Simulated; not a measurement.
# Single-point calculation, with input and output: ThN

ThN (P4₂/mmc, 4 atoms in the cell), computed with DFT, PBEsol, plane waves, PAW, no spin polarisation.

The structure was built on a prototype by a generator; it need not be a known phase.

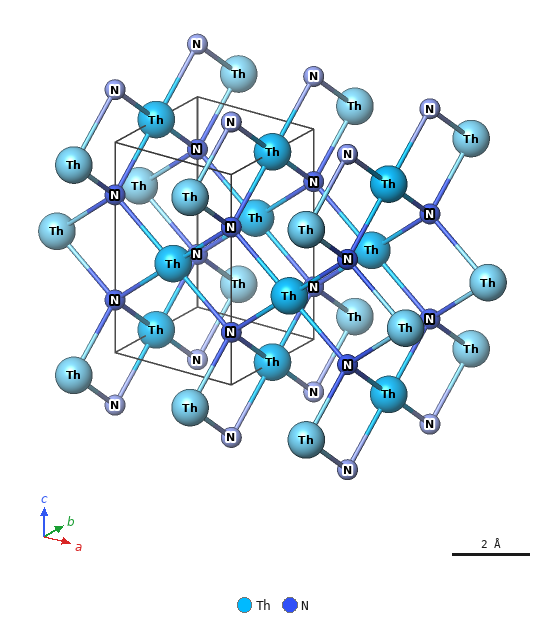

Fig. 1: The structure (ball-and-stick view of the cell of the calculation, repeated 2 × 1 × 1, seen at an oblique angle; neighbours outside the cell are drawn fainter). Near neighbours in the crystal (not all of them lie inside the picture): Th has 4 N at 2.38 Å; N has 4 Th at 2.38 Å.

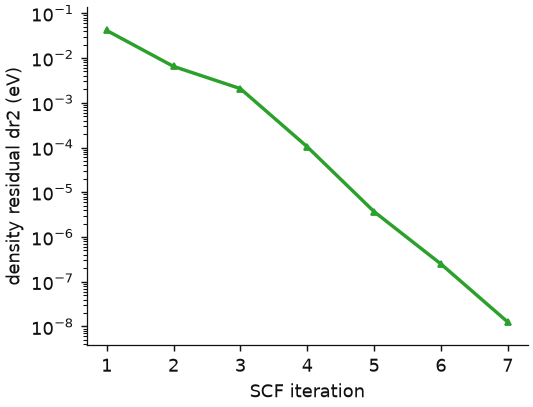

Fig. 2: Convergence of the self-consistent field: density residual dr2 against the SCF iteration. The residual falls at every step.

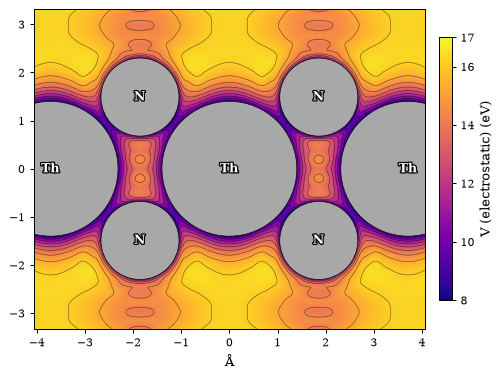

Fig. 3: Electrostatic potential energy of an electron on the (010) plane of the conventional cell. Grey discs, where drawn, cover atomic cores. The section cuts through Th and N sites. Outside the cores the potential energy rises away from the atoms and is highest about 1.3 Å from the nearest atoms; outside the discs it spans about 8 eV, and its zero is arbitrary. The plotted fields are those of the smooth pseudo-waves, so they aren't physical inside the PAW spheres.

These pictures come from the run below.

## Input
```yaml
crystal:
  lattice:
    - [3.7135029296, 0.0, 0.0]
    - [0.0, 3.7135029296, 0.0]
    - [0.0, 0.0, 5.956425463]
  atoms:
    - { symbol: Th, position: [0.0, 0.5, 0.0] }
    - { symbol: Th, position: [0.5, 0.0, 0.5] }
    - { symbol: "N", position: [0.0, 0.0, 0.25] }
    - { symbol: "N", position: [0.0, 0.0, 0.75] }
basis:
  ecutwfc: 420
  ecutrho_ratio: 4
  xc_grid: 3
kpoints:
  mp_grid: { grid: [8, 8, 6] }
hamiltonian:
  xc: pbesol
scf:
  occupations: { method: gaussian, width: 0.05 }
output:
  forces: true
  stress: true
  write_density: true
  write_potential: true
  elf: true
  volumetric_format: npy
```

Command:
```bash
dft run input.yaml --threads 4 --pin off --max-ram 4096MiB --backend cpu --events-out ev --progress --plain --runs-dir out
```

## What the program printed
```
Engine: dft, aarch64-unknown-linux-gnu
Pseudopotentials: kind: paw
Pseudopotential: Th, paw, valence charge 12, recommended cutoff 420 eV (normal), Th.paw
Pseudopotential: N, paw, valence charge 5, recommended cutoff 420 eV (normal), N.paw
Functional definition: PBEsol
  exchange = pbesol_x
  correlation = pbesol_c
Crystal: 4 atoms, lattice volume = 82.140 Å³
Basis set: ecut = 420 eV, 1579 PW (Γ), exchange–correlation on 75×75×120 points (27 copies of the dense FFT grid, shifted against one another)
Bands: 21, of which v1, the nominal top of the filled ones, is band 17 counted from 1 (16 counted from 0)
Symmetry: 16 space group operations
Space group: P42/mmc (ITA 131), of the structure as read, at distance tolerance 4.3e-5 Å
k-points: 60 of 384
Non-local potential: Th, projectors of the file, l = 0: 3, l = 1: 2, l = 2: 2, l = 3: 3
Non-local potential: N, projectors of the file, l = 0: 2, l = 1: 2, l = 2: 1
PAW form: soft (Blöchl's): semilocal exchange-correlation on the pseudo side does not see the compensation charge
PAW frozen core: Th, regenerated for the run's functional, and the local potential with it (the file was generated under x = pbe(κ = 0.804, μ = 0.2195149727645171), c = pbe(β = 0.06672455060314922))
PAW frozen core: N, regenerated for the run's functional, and the local potential with it (the file was generated under x = pbe(κ = 0.804, μ = 0.2195149727645171), c = pbe(β = 0.06672455060314922))
PAW one-centre angular grid: Th, 590 points (default); XC on 64 Gauss nodes
PAW one-centre angular grid: N, 110 points (default); XC on 64 Gauss nodes
Initial density: superposition of atomic densities (neutral atoms: chi_scale 0, normalization atom), corrected by the library's trained network
Initial wavefunctions: pseudopotential atomic-orbital guess
Functional: x = pbesol(κ = 0.804, μ = 0.12345679012345678), c = pbesol(β = 0.046)
SCF iter   1: F=—  HF=-26874.707596 eV  |F-HF|=—  |Δ(HF+E_count)|=         —  Δρ=8.44e-3  dr2=4.13e-2  ethr=1.77e-3  ⟨swp⟩=5.8  Hψ=6078  notcnv=0
preconditioner: auto → Kerker (q_TF=auto, 2.355 Å⁻¹)  [metal: Δε(μ)=0.054 eV  Ē_g=11.245 eV  σ=0.050 eV  W_gap=0.47  n_scr=16 (ndim 8)  ℏωp=22.4 eV  f_vac=0.000  D(μ)=0.72/eV (n_scr^D=2)]
SCF iter   2: F=—  HF=-26874.698578 eV  |F-HF|=—  |Δ(HF+E_count)|=   9.02e-3  Δρ=3.09e-3  dr2=6.49e-3  ethr=1.21e-4  ⟨swp⟩=2.0  Hψ=2436  notcnv=0
SCF iter   3: F=—  HF=-26874.697762 eV  |F-HF|=—  |Δ(HF+E_count)|=   8.16e-4  Δρ=1.74e-3  dr2=2.07e-3  ethr=1.91e-5  ⟨swp⟩=2.2  Hψ=1673  notcnv=0
SCF iter   4: F=—  HF=-26874.697447 eV  |F-HF|=—  |Δ(HF+E_count)|=   3.15e-4  Δρ=2.96e-4  dr2=1.04e-4  ethr=6.08e-6  ⟨swp⟩=2.3  Hψ=2080  notcnv=0
SCF iter   5: F=—  HF=-26874.697431 eV  |F-HF|=—  |Δ(HF+E_count)|=   1.58e-5  Δρ=5.28e-5  dr2=3.70e-6  ethr=3.06e-7  ⟨swp⟩=2.7  Hψ=2077  notcnv=0
SCF iter   6: F=—  HF=-26874.697425 eV  |F-HF|=—  |Δ(HF+E_count)|=   6.84e-6  Δρ=1.53e-5  dr2=2.50e-7  ethr=1.09e-8  ⟨swp⟩=2.7  Hψ=2221  notcnv=0
SCF iter   7: F=-26874.697424 eV  HF=-26874.697424 eV  |F-HF|=1.75e-10  |Δ(HF+E_count)|=   3.59e-8  Δρ=3.59e-6  dr2=1.26e-8  ethr=2.94e-10  ⟨swp⟩=11.4  Hψ=9467  notcnv=0
SCF 1 converged in 7 iterations: F = -26874.697424 eV  dr2 = 1.26e-8
  greatest PAW one-centre occupation: 0.980 electrons in one spin orbital (limit 2), on the Th atom at site 0 (counted from 0), in its partial waves of l = 0
SCF converged after 7 iterations
Free energy (F): -26874.697424 eV
Harris-Foulkes:  -26874.697424 eV  (|F-HF|=1.75e-10)
Internal energy: -26874.696506 eV  (E = F + TS)
E sigma→0 (E₀):  -26874.696965 eV
Entropy (-TS):   -0.000919 eV (-0.230 meV/atom)
Fermi energy:    13.233247 eV
--- Per-component energies (eV) ---
  E_band       = 5.401244
  E_kinetic    = 714.903493
  E_local      = -1187.960169  (includes V_loc(G=0)·N_el)
  E_nonlocal   = 412.895633
  E_hartree    = 354.045865
  E_xc         = -892.534458
  E_vxc        = -509.500155  (∫ρ·V_xc dr)
  E_paw        = -23992.430291  (= ΣΔE_a)
  E_vpaw       = -133.029340  (= ΣTr[D̂ρ^β])
  E_aug_tail   = 0.000178  (compensation charges beyond the density's cutoff)
  E_ewald      = -2283.947612
  E_core_change = 0.330855  (= ΣΔE_core)
  E_smearing   = -0.000919  (= −TS)
  E_closure    = 0.000000  (closes the sum)
  Σ components = -26874.697424   (vs F -26874.697424, Δ=0.00e0)
--- Forces (eV/Å), atoms counted from 1 ---
  atom   1  Th     0.00000000    -0.00000000     0.00000000
  atom   2  Th     0.00000000     0.00000000     0.00000000
  atom   3  N      0.00000000     0.00000000     0.00000000
  atom   4  N      0.00000000     0.00000000     0.00000000
  max |Σ_I F_I| component: 1.51e-29 eV/Å
--- Stress (GPa, compression-positive) ---
       -0.113418       0.000000       0.000000
        0.000000      -0.113418       0.000000
        0.000000       0.000000      -0.055863
  P = ⅓ Tr σ = -0.0942 GPa (-0.942 kbar)
--- Band table (eV; the first three rows and the last of 60) ---
  k-point 0: bands = ["-25.5106", "-25.4002", "-5.4524", "-3.4029", "-3.4029", "-3.1291", "-2.9392", "-2.9392", "-0.6680", "2.6866", "7.8325", "9.3747", "9.3747", "10.4078", "11.3383", "11.5587", "11.5587", "12.1401", "15.1190", "15.7449", "15.8464"]
  k-point 1: bands = ["-25.5033", "-25.4077", "-5.3518", "-3.4233", "-3.3750", "-3.3750", "-2.9712", "-2.9712", "-0.3242", "2.4830", "8.0406", "9.4292", "9.4292", "10.5218", "11.0605", "11.5224", "11.5224", "12.1603", "14.9000", "15.4216", "15.9996"]
  k-point 2: bands = ["-25.4833", "-25.4281", "-5.0575", "-4.0107", "-3.2989", "-3.2989", "-3.0553", "-3.0553", "0.4074", "1.9466", "8.5955", "9.5469", "9.5469", "10.1912", "11.0762", "11.4406", "11.4406", "12.0650", "14.5632", "15.0080", "15.9837"]
  k-point 59: bands = ["-25.3413", "-25.3413", "-5.1946", "-5.1946", "-3.9631", "-3.9631", "-3.6146", "-3.6146", "1.5901", "1.5901", "9.6285", "9.6285", "10.0984", "10.0984", "11.7677", "11.7677", "13.3951", "13.3951", "14.8640", "14.8640", "15.9986"]
```

## File rho_z.tsv
```
# z_ang	rho[e/angstrom^3]
# format = dft-planar-average/11
# lattice	3.713502930	0.000000000	0.000000000
# lattice	0.000000000	3.713502930	0.000000000
# lattice	0.000000000	0.000000000	5.956425463
# sites	4
# site	90	0.000000000	1.856751465	0.000000000
# site	90	1.856751465	0.000000000	2.978212732
# site	7	0.000000000	0.000000000	1.489106366
# site	7	0.000000000	0.000000000	4.467319097
0.000000	4.453960e-1
0.148911	4.445476e-1
0.297821	4.419516e-1
0.446732	4.334240e-1
0.595643	4.117414e-1
0.744553	3.810492e-1
0.893464	3.618426e-1
1.042374	3.733851e-1
1.191285	4.081394e-1
1.340196	4.372381e-1
1.489106	4.465423e-1
1.638017	4.372381e-1
1.786928	4.081394e-1
1.935838	3.733851e-1
2.084749	3.618426e-1
2.233660	3.810492e-1
2.382570	4.117414e-1
2.531481	4.334240e-1
2.680391	4.419516e-1
2.829302	4.445476e-1
2.978213	4.453960e-1
3.127123	4.445476e-1
3.276034	4.419516e-1
3.424945	4.334240e-1
3.573855	4.117414e-1
3.722766	3.810492e-1
3.871677	3.618426e-1
4.020587	3.733851e-1
4.169498	4.081394e-1
4.318408	4.372381e-1
4.467319	4.465423e-1
4.616230	4.372381e-1
4.765140	4.081394e-1
4.914051	3.733851e-1
5.062962	3.618426e-1
5.211872	3.810492e-1
5.360783	4.117414e-1
5.509694	4.334240e-1
5.658604	4.419516e-1
5.807515	4.445476e-1
```

## Summary

| quantity | value |
| --- | --- |
| outcome | converged |
| space group (tolerance 0.01 Å) | P4₂/mmc (131) |
| electrons treated | 34 |
| free energy | −26874.6974 eV |
| Fermi energy | 13.233 eV |
| pressure | −0.09 GPa |
| largest force (length of the vector) | under 0.001 eV/Å |
| hardware | 4 threads of Arm Neoverse N1, 60 GiB of memory available, shared host |
| wall time | 4.9 s (CPU time 17 s) |
| peak memory | 0.49 GiB |

## Remarks

Settings noted for this run: basis.xc_grid = 3. Spin–orbit coupling is left out, which matters for Th.
